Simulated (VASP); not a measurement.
Consider Ti.

Input file:

```
  PREC = Accurate
  ENCUT = 520
  EDIFF = 1E-7
  ISMEAR = 0
  SIGMA = 0.1
  LREAL = F
  LASPH = T
  NELM = 100
  ALGO = Normal
  ISIF = 2
  LWAVE = F
  LCHARG = T
  GGA = PE
  LELF = T
  LVHAR = T
  NBANDS = 38
```

Command:

```sh
cat potpaw_PBE.64/Ti_sv/POTCAR > POTCAR
mpirun -np 1 vasp_std > vasp.out
```

Below, planes, directions and counts refer to the conventional cell (a = 5.25 Å, b = 5.40 Å, c = 6.86 Å, α = 90.00°, β = 90.00°, γ = 90.00°).

Space group Cmmm; a generated structure, not necessarily the stable one.

These are results of Kohn-Sham DFT of a periodic cell, PBE, VASP PAW PBE potentials, recommended in VASP 6.6.1, not measurements.

### What can the converged valence pseudo-density and electron localisation function tell about the bonding?

Ti–Ti (2.63 Å): ρ at the midpoint is about 0.27 e/Å³; the ELF is about 0.25 at the midpoint: no shared electron pair shows on this line.
Ti–Ti (2.70 Å): ρ at the midpoint is about 0.24 e/Å³; the ELF is about 0.25 at the midpoint; no localised pair shows between them.

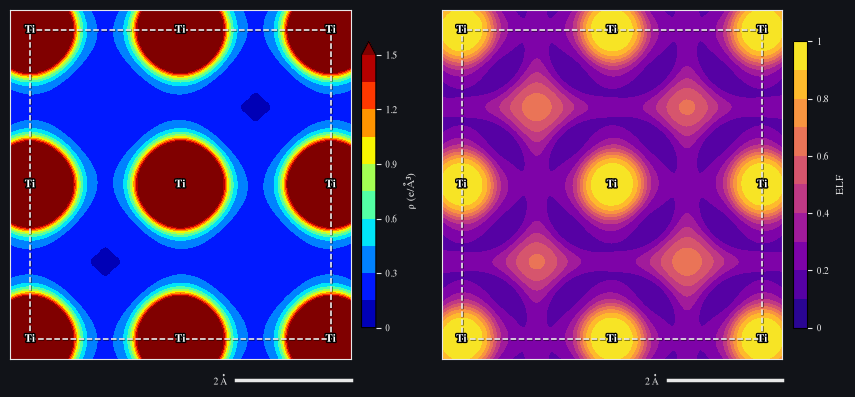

Computed valence pseudo-density and electron localisation function on the (001) plane of the conventional cell, in this order. 

Core electrons are frozen (PAW), and the valence fields are smoothed inside the atomic spheres.

The PBE single point behind this (5 atoms in its input) needed 87 s (wall time) on one MPI rank of Intel Xeon Platinum 8259CL (Skylake/Cascade Lake). The host was shared with other jobs.
